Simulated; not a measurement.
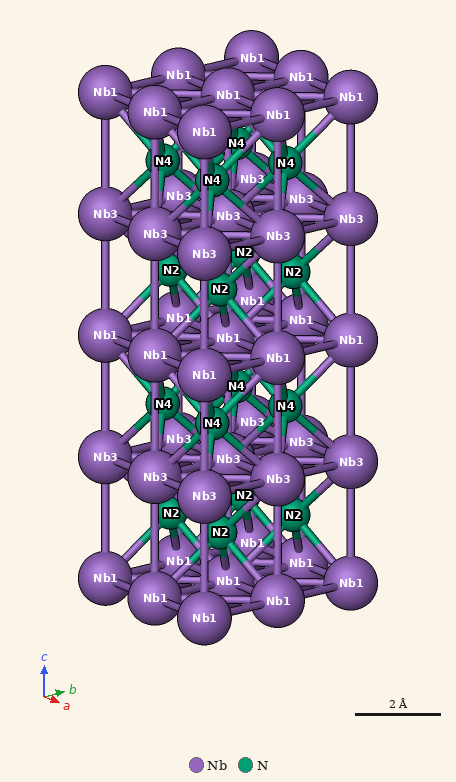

Fig. 1: The structure as given in the input (ball-and-stick view of the cell of the calculation, repeated 2 × 2 × 2, seen slightly off an axis; atoms are numbered from 1 in the order of the input).

# Mending a single-point calculation on NbN

System: NbN (P6₃/mmc, 4 atoms in the cell).
Method of run A: DFT, PBEsol, plane waves, PAW.

The structure was built on a prototype by a generator; it need not be a known phase. Text and figures count atoms from 1; the logs count them from 0 in places.

### The input, run A
```yaml
crystal:
  lattice:
    - [2.9061433652, 0.0, 0.0]
    - [-1.4530716826, 2.5167939813, 0.0]
    - [0.0, 0.0, 5.8130313647]
  atoms:
    - { symbol: Nb, position: [0.0, 0.0, 0.0] }
    - { symbol: "N", position: [0.3333333333, 0.6666666667, 0.25] }
    - { symbol: Nb, position: [0.0, 0.0, 0.5] }
    - { symbol: "N", position: [0.6666666667, 0.3333333333, 0.75] }
basis:
  ecutwfc: 420
kpoints:
  mp_grid: { grid: [21, 21, 18] }
hamiltonian:
  xc: pbesol
scf:
  occupations: { method: gaussian, width: 0.1 }
  NELM: 400
  max_iter: 80
output:
  forces: true
  eigenvalues: true
  stress: true
```

Command:
```bash
dft run input.yaml --threads 1 --pin off --max-ram 2560MiB --backend cpu --events-out ev --progress --plain --runs-dir out
```

Hardware: 1 thread of Arm Neoverse V1, 24 GiB of memory available, shared host.

### Output (run A)
```
Error: YAML parse error: error: line 19 column 3: unknown field `NELM`, expected one of max_iter, algorithm, n_extra_bands, self_checks, convergence, lower_state_search, omitted_lower_state_checks, lower_solution_reach, mixing, occupations, eigensolver, initial_density, exx
  --> <input>:19:3
   |
17 | scf:
18 |   occupations: { method: gaussian, width: 0.1 }
19 |   NELM: 400
   |   ^ unknown field `NELM`, expected one of max_iter, algorithm, n_extra_bands, self_checks, convergence, lower_state_search, omitted_lower_state_checks, lower_solution_reach, mixing, occupations, eigensolver, initial_density, exx
20 |   max_iter: 80
21 | output:
   |
```

Q: Diagnose this run and give a change of the input that cures it.

A: This input holds a deliberate fault: a keyword of another program (`scf.NELM`). The program refused the input: “YAML parse error: error: line 19 column 3: unknown field `NELM`, expected one of max_iter, algorithm, n_extra_bands, self_checks, convergence, lower_state_search, omitted_lower_state_checks, lower_solution_reach, mixing, occupations, eigensolver, initial_density, exx --> <input>:19:3 | 17 | scf: 18 | occupations: { …”

A run of the same system that converges differs from this input as follows (lines with − go, lines with + come):
```diff
-  NELM: 400
-  max_iter: 80
```

### Output, shortened to warnings, some set-up lines, iterations and results (run B)
```
Basis set: ecut = 420 eV, 835 PW (Γ), exchange–correlation on 40×40×80 points (8 copies of the dense FFT grid, shifted against one another)
Symmetry: 24 space group operations
k-points: 480 of 7938
Initial density: superposition of atomic densities (neutral atoms: chi_scale 0, normalization atom), corrected by the library's trained network
[...]
SCF iter   1: F=—  HF=-9752.588913 eV  |F-HF|=—  |Δ(HF+E_count)|=         —  Δρ=1.56e-2  dr2=7.45e-2  ethr=1.77e-3  ⟨swp⟩=5.0  Hψ=46781  notcnv=0
SCF iter   2: F=—  HF=-9752.571265 eV  |F-HF|=—  |Δ(HF+E_count)|=   1.76e-2  Δρ=5.48e-3  dr2=7.97e-3  ethr=2.07e-4  ⟨swp⟩=2.2  Hψ=17405  notcnv=0
SCF iter   3: F=—  HF=-9752.569496 eV  |F-HF|=—  |Δ(HF+E_count)|=   1.77e-3  Δρ=2.83e-3  dr2=2.32e-3  ethr=2.21e-5  ⟨swp⟩=1.3  Hψ=11842  notcnv=0
SCF iter   4: F=—  HF=-9752.568827 eV  |F-HF|=—  |Δ(HF+E_count)|=   6.69e-4  Δρ=4.47e-4  dr2=8.39e-5  ethr=6.43e-6  ⟨swp⟩=2.3  Hψ=15777  notcnv=0
SCF iter   5: F=—  HF=-9752.568842 eV  |F-HF|=—  |Δ(HF+E_count)|=   1.50e-5  Δρ=9.78e-5  dr2=3.04e-6  ethr=2.33e-7  ⟨swp⟩=2.5  Hψ=14687  notcnv=0
SCF iter   6: F=—  HF=-9752.568842 eV  |F-HF|=—  |Δ(HF+E_count)|=   3.07e-7  Δρ=2.26e-5  dr2=2.19e-7  ethr=8.46e-9  ⟨swp⟩=2.0  Hψ=14996  notcnv=0
SCF iter   7: F=-9752.568842 eV  HF=-9752.568842 eV  |F-HF|=5.09e-11  |Δ(HF+E_count)|=   1.50e-8  Δρ=2.32e-6  dr2=1.37e-9  ethr=2.78e-10  ⟨swp⟩=4.2  Hψ=35359  notcnv=0
SCF 1 converged in 7 iterations: F = -9752.568842 eV  dr2 = 1.37e-9
SCF converged after 7 iterations
Free energy (F): -9752.568842 eV
Harris-Foulkes:  -9752.568842 eV  (|F-HF|=5.09e-11)
Internal energy: -9752.562568 eV  (E = F + TS)
E sigma→0 (E₀):  -9752.565705 eV
Entropy (-TS):   -0.006275 eV (-1.569 meV/atom)
Fermi energy:    19.330933 eV
--- Per-component energies (eV) ---
  E_band       = -27.716708
  E_kinetic    = 1056.257708
  E_local      = -1467.037160  (includes V_loc(G=0)·N_el)
  E_nonlocal   = 330.844773
  E_hartree    = 443.942654
  E_xc         = -471.372570
  E_vxc        = -581.601764  (∫ρ·V_xc dr)
  E_paw        = -6279.139512  (= ΣΔE_a)
  E_vpaw       = -254.065400  (= ΣTr[D̂ρ^β])
  E_aug_tail   = 0.000186  (compensation charges beyond the density's cutoff)
  E_ewald      = -3366.492262
  E_core_change = 0.433616  (= ΣΔE_core)
  E_smearing   = -0.006275  (= −TS)
  E_closure    = -0.000000  (closes the sum)
  Σ components = -9752.568842   (vs F -9752.568842, Δ=0.00e0)
--- Forces (eV/Å), atoms counted from 1 ---
  atom   1  Nb    -0.00000000     0.00000000     0.00000000
  atom   2  N      0.00000000    -0.00000000     0.00000000
  atom   3  Nb    -0.00000000     0.00000000     0.00000000
  atom   4  N     -0.00000000     0.00000000     0.00000000
  max |Σ_I F_I| component: 7.40e-17 eV/Å
--- Stress (GPa, compression-positive) ---
       -0.221421       0.000000       0.000000
       -0.000000      -0.221421      -0.000000
        0.000000      -0.000000       0.270522
  P = ⅓ Tr σ = -0.0574 GPa (-0.574 kbar)
```

### The two runs side by side

| quantity | run A | run B |
| --- | --- | --- |
| outcome | refused | converged |
| free energy per atom (eV) | – | −2438.1422 |
| gap on the mesh (eV) | – | 0.00 |
| pressure (GPa) | – | −0.06 |
| volume per atom (Å³) | – | 10.63 |
| largest force (eV/Å) | – | 0.000 |
| SCF iterations | – | 7 |
| irreducible k-points | – | 480 |
| plane waves at Γ | – | 835 |
